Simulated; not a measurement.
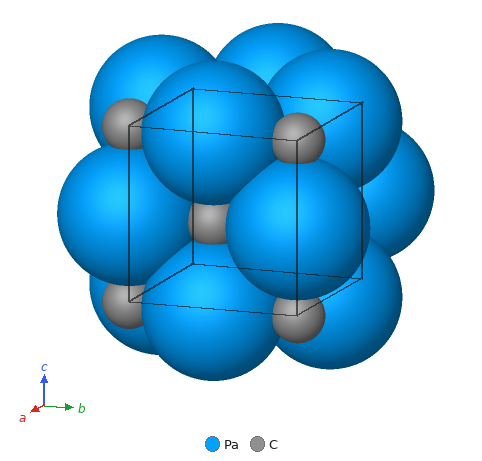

A space-filling rendering, viewed slightly off an axis. The conventional unit cell is drawn as a box.

PaC, space group Fm-3m (No. 225), a = 4.98 Å, b = 4.98 Å, c = 4.98 Å, α = 90.00°, β = 90.00°, γ = 90.00°.

Electronic-structure method: DFT PBE, scalar-relativistic, plane waves, PAW. Parameters: plane waves to 420 eV, k-points about 0.18 Å⁻¹ apart, Gaussian smearing of 0.05 eV, collinear spins.

Question: Metal or not?

Answer: No gap: in this calculation bands cross the Fermi level.

Question: How far is the cell from zero pressure?

Answer: The computed pressure is 11.0 GPa (compressed: it would expand).

Origin of the cell: a structure type filled with these elements by a generator (whether the compound takes this form wasn't checked). The cell was then strained or its atoms displaced on purpose. It went into a calculation with the program.

At this level of theory the cell isn't at rest (compressed, at 11 GPa), so its distances can differ from those at equilibrium, the more so the softer the solid.

Time and hardware: a run of the PBE single point behind this (2 atoms in its input) took 3.2 s of wall time on 2 threads of Intel Xeon Platinum 8488C (Sapphire Rapids). The host was shared, and the program was a development build.
